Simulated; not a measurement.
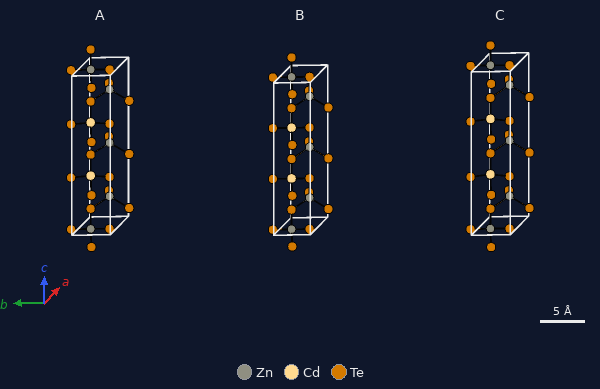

3 geometries from one relaxation of crystalline Zn$_{2}$CdTe$_{3}$ (a generated structure, set up in P3m1) (coarse preliminary run), in shuffled order. The picture is a ball-and-stick view of the cell of the calculation, seen from a free direction.

Theory: DFT PBE, scalar-relativistic, plane waves, PAW. Settings: plane-wave cutoff 420 eV; k-point mesh 6 × 6 × 1; occupations gaussian; smearing width 0.1 eV; no spin polarisation; cell and atoms relaxed; force threshold 0.04 eV/Å; at most 70 steps.

Order the frames from highest to lowest energy.

Answer. B, A, C. They are steps 0, 1, 5, at +227 meV per atom, +18.9 meV per atom relative to the last. Over 4 accepted moves (5 points after the start) the energy falls by 227 meV per atom. Largest force component: 2 eV/Å at the start, 0.012 eV/Å at the end. The pressure goes from 13.01 to 0.03 GPa. At 1 point the geometry stayed and the basis and grid were re-selected for the new cell (energy shift of 1.6 meV per atom at most each time). A Te atom moves most relative to the cell: 0.27 Å along −c. Largest moves by element: Te 0.27 Å, Zn 0.17 Å, Cd 0.15 Å. The volume changes by +21.1 %, with a = b 4.195 → 4.456 Å (+6.2 %), c 20.603 → 22.107 Å (+7.3 %). Among the contacts that change: Cd–Te 2.548 → 2.811 Å, Cd–Te 2.644 → 2.847 Å, Te–Zn 2.548 → 2.714 Å, Te–Zn 2.644 → 2.684 Å. Among the angles between lasting bonds that change: Cd–Te–Cd 110.8° → 104.9°, Te–Cd–Te 110.8° → 104.9°, Te–Cd–Te 108.1° → 113.7°. The space group stays P3m1 (No. 156). The run took 3 min on 1 thread of Arm Neoverse V2, on a shared host, peak memory 0.71 GiB.
